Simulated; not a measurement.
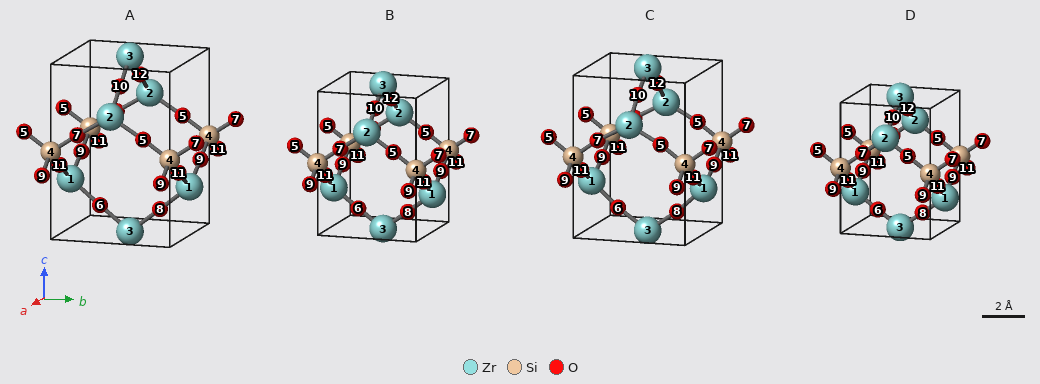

4 geometries from one relaxation of crystalline Zr3SiO8 (a generated structure, set up in P-4m2) (coarse preliminary run), in shuffled order. A ball-and-stick model of the cell of the calculation, seen slightly off an axis.

Level of theory: DFT PBE, scalar-relativistic, plane waves, PAW. (plane-wave cutoff 420 eV; k-point mesh 4 × 4 × 4; occupations gaussian; smearing width 0.1 eV; no spin polarisation; cell and atoms relaxed; force threshold 0.04 eV/Å; at most 70 steps)

Question: Order the frames from highest to lowest energy.

Answer: D, B, C, A. They are steps 0, 2, 6, 19, at +10493 meV per atom, +3839 meV per atom, +1038 meV per atom relative to the last. The largest moves relative to the cell, 0.24 Å, are those of Zr1 and Zr2. Zr2 goes along −c. Largest moves by element: Zr 0.24 Å, O 0.24 Å. Si stays in place. Cell: a = b 4.609 → 6.112 Å (+32.6 %), c 6.518 → 8.722 Å (+33.8 %). Volume +135.4 %. Some distances before and after: Zr1–Zr3 2.822 → 3.901 Å, Zr1–Si4 2.822 → 3.618 Å, Zr1–O11 1.411 → 1.976 Å, Zr3–O10 1.411 → 1.956 Å. Near contacts open: Zr1–Zr3 (2.82 → 3.90 Å), Zr2–Zr3 (2.82 → 3.90 Å). Among the angles between lasting bonds that change: O5–Zr2–O7 109.5° → 117.6°, O10–Zr2–O12 109.5° → 102.4°, O6–Zr3–O8 109.5° → 103.9°. The space group stays P-4m2 (No. 115). After 16 accepted moves (19 points after the start) the energy has fallen by 10493 meV per atom. Largest force component: 31 eV/Å at the start, 0.017 eV/Å at the end. Pressure: 383.87 GPa at the start and 0.12 GPa at the end. The SCF was repeated 3 times at an unchanged geometry on a basis and grid sized afresh for the cell, which shifted the energy by 704 meV per atom at most.

Cost: the PBE cell relaxation behind this (12 atoms in its input) took 2.6 min on one thread of AMD EPYC 9R45 (Zen 5), with a peak memory of 0.65 GiB. Launch command: `dft run input.yaml --threads 1 --pin off --max-ram 2560MiB --backend cpu --events-out ev --progress --plain --runs-dir out`. The host was shared, so the time is rough. The program was a development build.
